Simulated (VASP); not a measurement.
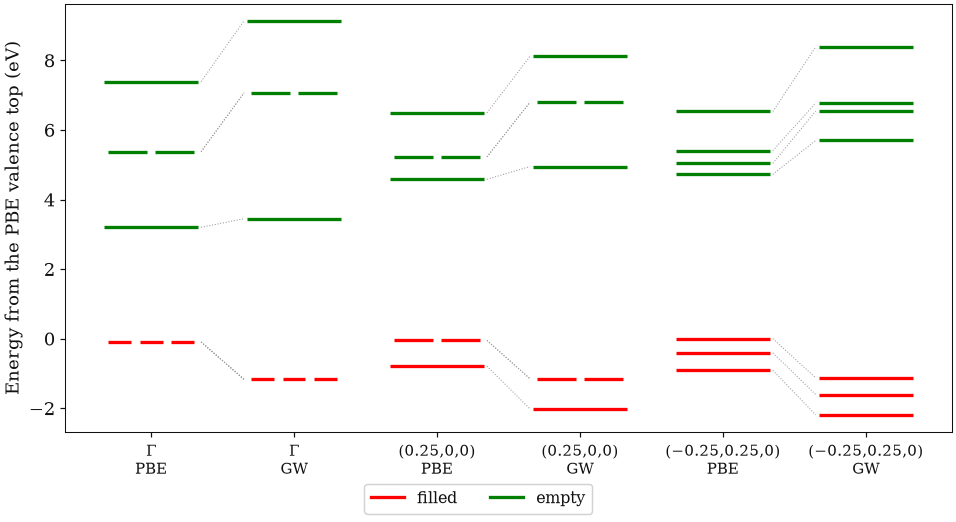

Kohn-Sham (PBE) and quasiparticle levels side by side at points of the k mesh; filled and empty levels have different colours.

The material is CaSe, space group F-43m, 2 atoms in the cell, zincblende type.

Method: G0W0 on PBE, plane waves, PAW, 4×4×4 k mesh, 400 eV cutoff, Gaussian smearing of 0.01 eV (VASP).

Question: By how much does GW open the gap?

Answer: The gap on the mesh goes from 3.20 eV in PBE to 4.58 eV, an opening of 1.37 eV before rounding.

Question: How is the correction shared between the two band edges?

Answer: The valence top moves by −1.13 eV and the conduction bottom by +0.24 eV.

These values hold for 210 empty bands and a screening cutoff of 120 eV on this mesh, not for the basis limit.
